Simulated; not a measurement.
**Mending a single-point calculation on HgPd**

System: HgPd (4 atoms in the cell).
Method of run A: DFT, PBE, plane waves, PAW, no spin polarisation.

The structure is a generated one, with these elements put on the sites of a known structure type; it need not be a known phase. Some settings of this run were made unusual or wrong on purpose. Text and figures count atoms from 1; the logs count them from 0 in places.

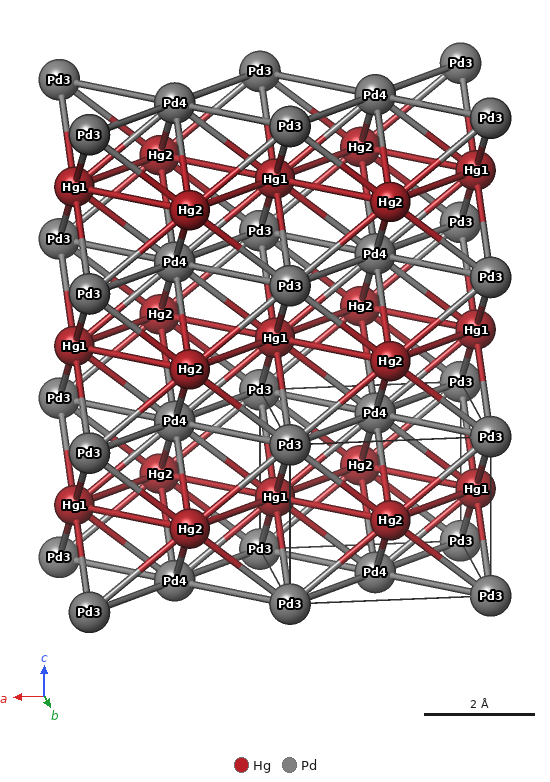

The structure (ball-and-stick view of the cell of the calculation, repeated 2 × 1 × 3, seen at an oblique angle; atoms are numbered from 1 in the order of the input). Near neighbours in the crystal (not all of them lie inside the picture): Hg has 4 Hg at 2.63 Å and 8 Pd at 2.40 Å; Pd has 8 Hg at 2.40 Å and 4 Pd at 2.63 Å.

Input file, run A:
```yaml
crystal:
  lattice:
    - [3.7211192, 0.0, 0.0]
    - [0.0, 3.7211192, 0.0]
    - [0.0, 0.0, 3.036796]
  atoms:
    - { symbol: Hg, position: [0.0, 0.5, 0.5] }
    - { symbol: Hg, position: [0.5, 0.0, 0.5] }
    - { symbol: Pd, position: [0.0, 0.0, 0.0] }
    - { symbol: Pd, position: [0.5, 0.5, 0.0] }
  symmetry: { tolerance: 0.0003 }
kpoints:
  mp_grid: { grid: [4, 4, 5], shift: [0, 0, 0] }
magnetization:
  spin_polarized: false
scf:
  occupations: { method: fermi_dirac }
  max_iter: 100
hamiltonian:
  pseudopotentials: { kind: paw }
  xc: pbe
basis:
  ecutwfc: 420
output:
  forces: true
  stress: true
  eigenvalues: true
```

Command:
```bash
dft run input.yaml --threads 1 --pin off --max-ram 2560MiB --backend cpu --events-out ev --progress --plain --runs-dir out
```

Hardware: 1 thread of Arm Neoverse V2, 24 GiB of memory available, shared host.

Output, shortened to warnings, some set-up lines, iterations and results (run A):
```
Basis set: ecut = 420 eV, 827 PW (Γ), exchange–correlation on 50×50×48 points (8 copies of the dense FFT grid, shifted against one another)
Symmetry: 32 space group operations
k-points: 18 of 80
Initial density: superposition of atomic densities (neutral atoms: chi_scale 0, normalization atom), corrected by the library's trained network
[...]
SCF iter   1: F=—  HF=-41558.588377 eV  |F-HF|=—  |Δ(HF+E_count)|=         —  Δρ=8.47e-3  dr2=1.63e-2  ethr=1.77e-3  ⟨swp⟩=6.1  Hψ=3177  notcnv=0  defer=3
SCF iter   2: F=—  HF=-41558.588036 eV  |F-HF|=—  |Δ(HF+E_count)|=   3.41e-4  Δρ=4.58e-3  dr2=5.56e-3  ethr=2.14e-5  ⟨swp⟩=1.6  Hψ=1035  notcnv=0  defer=9
SCF iter   3: F=—  HF=-41558.586669 eV  |F-HF|=—  |Δ(HF+E_count)|=   1.37e-3  Δρ=8.18e-4  dr2=4.07e-4  ethr=7.32e-6  ⟨swp⟩=2.1  Hψ=1243  notcnv=0  defer=9
SCF iter   4: F=—  HF=-41558.586519 eV  |F-HF|=—  |Δ(HF+E_count)|=   1.50e-4  Δρ=3.28e-4  dr2=5.53e-5  ethr=5.36e-7  ⟨swp⟩=2.0  Hψ=1151  notcnv=0  defer=9
SCF iter   5: F=—  HF=-41558.586524 eV  |F-HF|=—  |Δ(HF+E_count)|=   5.20e-6  Δρ=8.96e-5  dr2=2.58e-6  ethr=7.27e-8  ⟨swp⟩=2.0  Hψ=1262  notcnv=0  defer=9
SCF iter   6: F=-41558.586523 eV  HF=-41558.586523 eV  |F-HF|=1.47e-8  |Δ(HF+E_count)|=   6.68e-7  Δρ=1.64e-5  dr2=5.93e-8  ethr=1.32e-10  ⟨swp⟩=7.3  Hψ=3920  notcnv=0
SCF 1 converged in 6 iterations: F = -41558.586523 eV  dr2 = 5.93e-8
SCF converged after 6 iterations
Free energy (F): -41558.586523 eV
Harris-Foulkes:  -41558.586523 eV  (|F-HF|=1.47e-8)
Internal energy: -41558.553129 eV  (E = F + TS)
E sigma→0 (E₀):  -41558.569826 eV
Entropy (-TS):   -0.033394 eV (-8.348 meV/atom)
Fermi energy:    35.790127 eV
--- Per-component energies (eV) ---
  E_band       = 148.316853
  E_kinetic    = 2325.350399
  E_local      = -4849.792812  (includes V_loc(G=0)·N_el)
  E_nonlocal   = 585.801151
  E_hartree    = 2315.485329
  E_xc         = -808.181392
  E_vxc        = -989.063464  (∫ρ·V_xc dr)
  E_paw        = -27399.914472  (= ΣΔE_a)
  E_vpaw       = -1554.954693  (= ΣTr[D̂ρ^β])
  E_aug_tail   = 0.002014  (compensation charges beyond the density's cutoff)
  E_ewald      = -13727.303346
  E_smearing   = -0.033394  (= −TS)
  E_closure    = -0.000000  (closes the sum)
  Σ components = -41558.586523   (vs F -41558.586523, Δ=0.00e0)
--- Forces (eV/Å), atoms counted from 1 ---
  atom   1  Hg     0.00000000     0.00000000     0.00000000
  atom   2  Hg     0.00000000     0.00000000     0.00000000
  atom   3  Pd     0.00000000     0.00000000     0.00000000
  atom   4  Pd     0.00000000     0.00000000     0.00000000
  max |Σ_I F_I| component: 1.33e-28 eV/Å
--- Stress (GPa, compression-positive) ---
      276.296335       0.000000       0.000000
        0.000000     276.296335       0.000000
        0.000000       0.000000     282.095559
  P = ⅓ Tr σ = 278.2294 GPa (2782.294 kbar)
```

> What went wrong, and how is the input to be mended?

The input was spoiled on purpose: a lattice far too small (`crystal.lattice`). The atoms are squeezed together and the pressure is enormous. The run converged all the same; its numbers are those of the faulty input and shouldn't be used.

A run of the same system that converges differs from this input as follows (lines with − go, lines with + come):
```diff
-    - [3.7211192, 0.0, 0.0]
-    - [0.0, 3.7211192, 0.0]
-    - [0.0, 0.0, 3.036796]
+    - [4.651399, 0.0, 0.0]
+    - [0.0, 4.651399, 0.0]
+    - [0.0, 0.0, 3.795995]
-  max_iter: 100
```

Output, shortened to warnings, some set-up lines, iterations and results (run B):
```
Basis set: ecut = 420 eV, 1605 PW (Γ), exchange–correlation on 64×64×54 points (8 copies of the dense FFT grid, shifted against one another)
Symmetry: 32 space group operations
k-points: 18 of 80
Initial density: superposition of atomic densities (neutral atoms: chi_scale 0, normalization atom), corrected by the library's trained network
[...]
SCF iter   1: F=—  HF=-41573.010420 eV  |F-HF|=—  |Δ(HF+E_count)|=         —  Δρ=3.01e-3  dr2=3.39e-3  ethr=1.77e-3  ⟨swp⟩=5.8  Hψ=2924  notcnv=0  defer=13
SCF iter   2: F=—  HF=-41573.011838 eV  |F-HF|=—  |Δ(HF+E_count)|=   1.42e-3  Δρ=1.56e-3  dr2=9.83e-4  ethr=4.46e-6  ⟨swp⟩=1.9  Hψ=1200  notcnv=0  defer=14
SCF iter   3: F=—  HF=-41573.011826 eV  |F-HF|=—  |Δ(HF+E_count)|=   1.23e-5  Δρ=1.75e-4  dr2=2.35e-5  ethr=1.29e-6  ⟨swp⟩=2.2  Hψ=1101  notcnv=0  defer=14
SCF iter   4: F=—  HF=-41573.011823 eV  |F-HF|=—  |Δ(HF+E_count)|=   2.91e-6  Δρ=5.93e-5  dr2=3.07e-6  ethr=3.09e-8  ⟨swp⟩=2.1  Hψ=1158  notcnv=0  defer=14
SCF iter   5: F=—  HF=-41573.011823 eV  |F-HF|=—  |Δ(HF+E_count)|=   1.48e-7  Δρ=1.54e-5  dr2=2.03e-7  ethr=4.04e-9  ⟨swp⟩=2.6  Hψ=1429  notcnv=0  defer=14
SCF iter   6: F=-41573.011823 eV  HF=-41573.011823 eV  |F-HF|=2.76e-9  |Δ(HF+E_count)|=   1.71e-8  Δρ=4.36e-6  dr2=1.46e-8  ethr=1.32e-10  ⟨swp⟩=7.8  Hψ=3089  notcnv=0
SCF 1 converged in 6 iterations: F = -41573.011823 eV  dr2 = 1.46e-8
SCF converged after 6 iterations
Free energy (F): -41573.011823 eV
Harris-Foulkes:  -41573.011823 eV  (|F-HF|=2.76e-9)
Internal energy: -41572.974823 eV  (E = F + TS)
E sigma→0 (E₀):  -41572.993323 eV
Entropy (-TS):   -0.036999 eV (-9.250 meV/atom)
Fermi energy:    15.161355 eV
--- Per-component energies (eV) ---
  E_band       = -1174.296125
  E_kinetic    = 2228.942362
  E_local      = -8974.880877  (includes V_loc(G=0)·N_el)
  E_nonlocal   = 582.508659
  E_hartree    = 3737.078417
  E_xc         = -774.260046
  E_vxc        = -942.481044  (∫ρ·V_xc dr)
  E_paw        = -27390.522911  (= ΣΔE_a)
  E_vpaw       = -1542.543527  (= ΣTr[D̂ρ^β])
  E_aug_tail   = 0.002249  (compensation charges beyond the density's cutoff)
  E_ewald      = -10981.842677
  E_smearing   = -0.036999  (= −TS)
  E_closure    = -0.000000  (closes the sum)
  Σ components = -41573.011823   (vs F -41573.011823, Δ=0.00e0)
--- Forces (eV/Å), atoms counted from 1 ---
  atom   1  Hg     0.00000000     0.00000000     0.00000000
  atom   2  Hg    -0.00000000     0.00000000     0.00000000
  atom   3  Pd     0.00000000    -0.00000000     0.00000000
  atom   4  Pd    -0.00000000    -0.00000000     0.00000000
  max |Σ_I F_I| component: 5.96e-29 eV/Å
--- Stress (GPa, compression-positive) ---
      -10.757161       0.000000       0.000000
       -0.000000     -10.757161       0.000000
        0.000000       0.000000      -9.274453
  P = ⅓ Tr σ = -10.2629 GPa (-102.629 kbar)
```

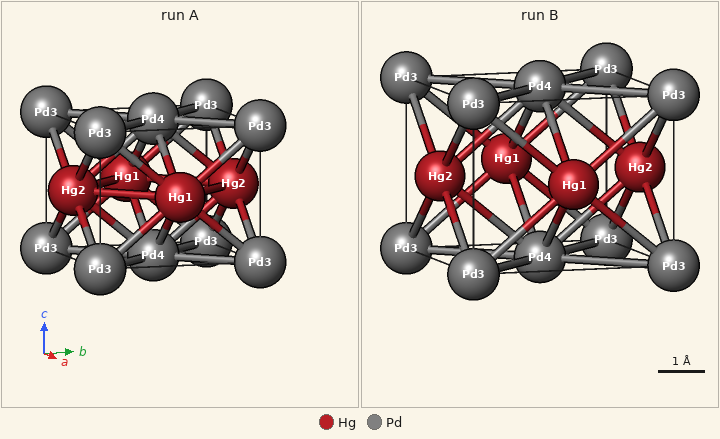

The two input geometries at one scale (ball-and-stick view of the cell of the calculation, seen slightly off an axis). No atom moves by more than 0.005 Å relative to the cell. The volume changes by +95.3 %, with a = b 3.721 → 4.651 Å (+25.0 %), c 3.037 → 3.796 Å (+25.0 %). Among the contacts that change: Pd3–Pd4 2.631 → 3.289 Å, Hg1–Hg2 2.631 → 3.289 Å, Hg1–Pd3 2.402 → 3.002 Å.

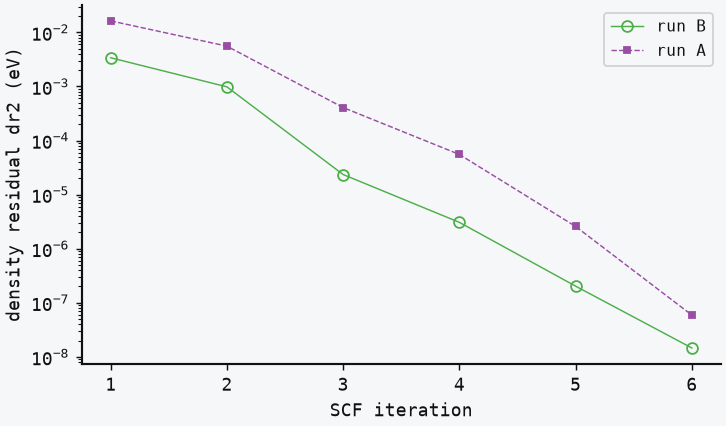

Convergence of the two runs: density residual dr2 against the SCF iteration. Run B takes 6 iterations in all, and run A takes 6.

The two runs side by side:

```csv
quantity,run A,run B
outcome,converged,converged
free energy per atom (eV),−10389.6466,−10393.2530
"energy per atom, smearing taken to zero (eV)",−10389.6425,−10393.2483
pressure (GPa),278.23,−10.26
volume per atom (Å³),10.51,20.53
largest force (eV/Å),0.000,0.000
SCF iterations,6,6
irreducible k-points,18,18
plane waves at Γ,827,1605
wall time (shared host),1.8 s,2.5 s
```

With the same functional and potentials, run B lies 3606.3 meV per atom lower. The pressure goes from 278.23 to −10.26 GPa. The volume per atom goes from 10.51 to 20.53 Å³. The number of SCF iterations is the same. The plane waves at Γ go from 827 to 1605.

Notes on run B: Spin–orbit coupling is left out, which matters for Hg. The cell is under a tension of 10.3 GPa at this level, so it is not at its equilibrium volume.
